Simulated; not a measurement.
SiO2

Input

```
crystal:
  lattice:
    - [-4.4154678984, 4.4349208652, 2.5422846218]
    - [4.4154678984, -4.4349208652, 2.5422846218]
    - [4.4154678984, 4.4349208652, -2.5422846218]
  atoms:
    - { symbol: Si, position: [0.6769084978, 0.6779850337, 0.3555122833] }
    - { symbol: Si, position: [0.3224727503, 0.3213962145, 0.6444877167] }
    - { symbol: Si, position: [0.3224727503, 0.6779850337, 0.0010765358] }
    - { symbol: Si, position: [0.6769084978, 0.3213962145, 0.9989234642] }
    - { symbol: O, position: [0.5802596312, 0.5812224234, 0.5586652362] }
    - { symbol: O, position: [0.0225571871, 0.021594395, 0.4413347638] }
    - { symbol: O, position: [0.4504354877, 0.6658390776, 0.2154035898] }
    - { symbol: O, position: [0.6580014984, 0.447069264, 0.2109322344] }
    - { symbol: O, position: [0.2361370297, 0.447069264, 0.7890677656] }
    - { symbol: O, position: [0.4504354877, 0.2350318979, 0.7845964102] }
    - { symbol: O, position: [0.0225571871, 0.5812224234, 0.0009627921] }
    - { symbol: O, position: [0.5802596312, 0.021594395, 0.9990372079] }
basis:
  ecutwfc: 420
kpoints:
  mp_grid: { grid: [6, 6, 6] }
  band_path:
    path:
      - [[0.0, 0.0, 0.0], [0.5, -0.5, 0.5], [0.49781165, -0.49781165, 0.50218835]]
      - [[-0.49781165, 0.49781165, 0.49781165], [0.0, 0.0, 0.0], [0.33215171, 0.33215171, -0.33215171]]
      - [[0.66784829, -0.33215171, 0.33215171], [0.5, -0.5, 0.5]]
      - [[0.0, 0.0, 0.0], [0.0, 0.5, 0.0], [0.25, 0.25, 0.25], [0.5, 0.0, 0.0], [0.0, 0.0, 0.0], [0.0, 0.0, 0.5], [0.25, 0.25, 0.25]]
    npoints: 10
hamiltonian:
  xc: pbe
scf:
  occupations: { method: gaussian, width: 0.02 }
  n_extra_bands: 30
output:
  forces: true
  stress: true
  eigenvalues: true
  populations: true
  dos: { projected: true, de: 0.02, nscf_kmesh: { grid: [9, 9, 9] } }
  bader: false
  write_density: true
  write_potential: true
  elf: true
  volumetric_format: npy
```

Launched as:

```sh
dft run input.yaml --threads 1 --pin off --max-ram 2560MiB --backend cpu --events-out ev --progress --plain --runs-dir out
```

Below, planes, directions and counts refer to the conventional cell (a = 8.83 Å, b = 8.87 Å, c = 5.08 Å, α = 90.00°, β = 90.00°, γ = 90.00°).

Space group Imm2; a structure generated by program, which may or may not match a known phase.

The calculation used an electronic-structure code, DFT PBE, scalar-relativistic, plane waves, PAW.

Core electrons are frozen (PAW), and the valence fields are smoothed inside the atomic spheres.

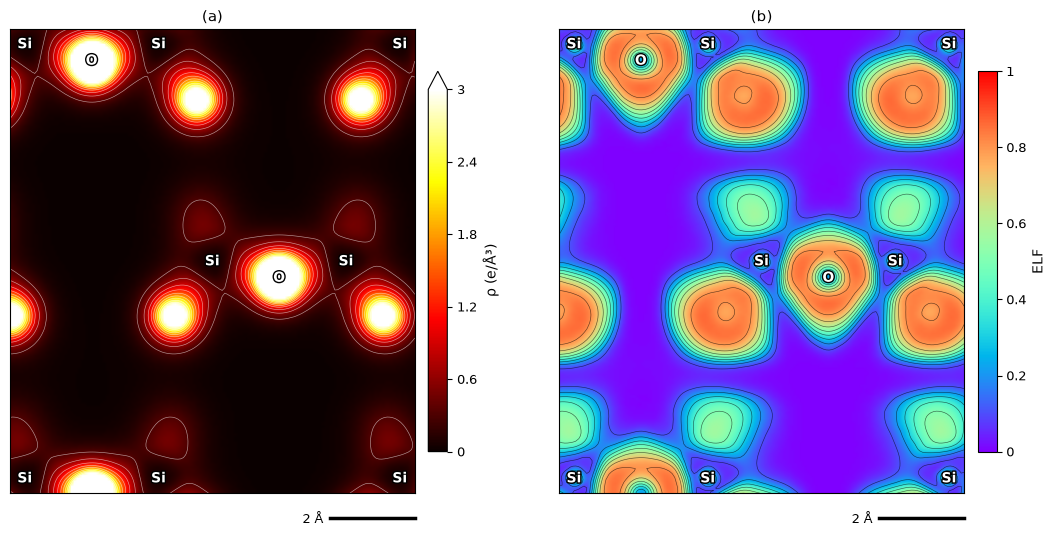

Figure 1. (a) valence charge density (pseudo); (b) electron localisation function on the (011̄) plane of the conventional cell.

Describe what can be read from this map.

Answer.
- The section cuts through Si and O sites.
- Atoms just off the plane (O, 0.4 Å away) can leave unmarked features too.
- Si–O (1.62 Å): ρ at the midpoint is about 1.2 e/Å³; the ELF peaks at about 0.85 between the atoms; a polar covalent bond.
- The density dies away to nearly zero in the voids.
- The ELF also peaks beside O, away from the bonds: lone-pair regions.

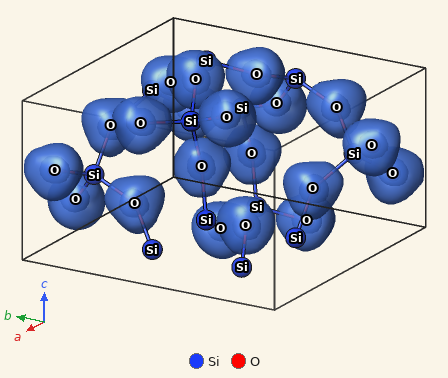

Figure 2. Isosurface of the electron localisation function at 0.75 (blue), seen at an oblique angle. Core shells and regions of very low density are left out. Sticks mark near contacts.

Identify the bonds, lone pairs and shells in this picture.

Answer. The ELF exceeds this value in 16 regions on O in which the atom's valence shell and bonds are merged, counted in one cell of 24 atoms. Regions shared between cells count once.

Metal or insulator at this level of theory?

Answer. It is gapped, with a Kohn–Sham gap of 5.5 eV on the k-point mesh (the band edges may lie off the mesh, which would make the gap smaller).

Timing: a run of the PBE single point behind this (12 atoms in its input) took 2.7 min on one thread of Intel Xeon Platinum 8259CL (Skylake/Cascade Lake), with a peak memory of 0.89 GiB. The host was shared, so the time is rough. The program was a development build.
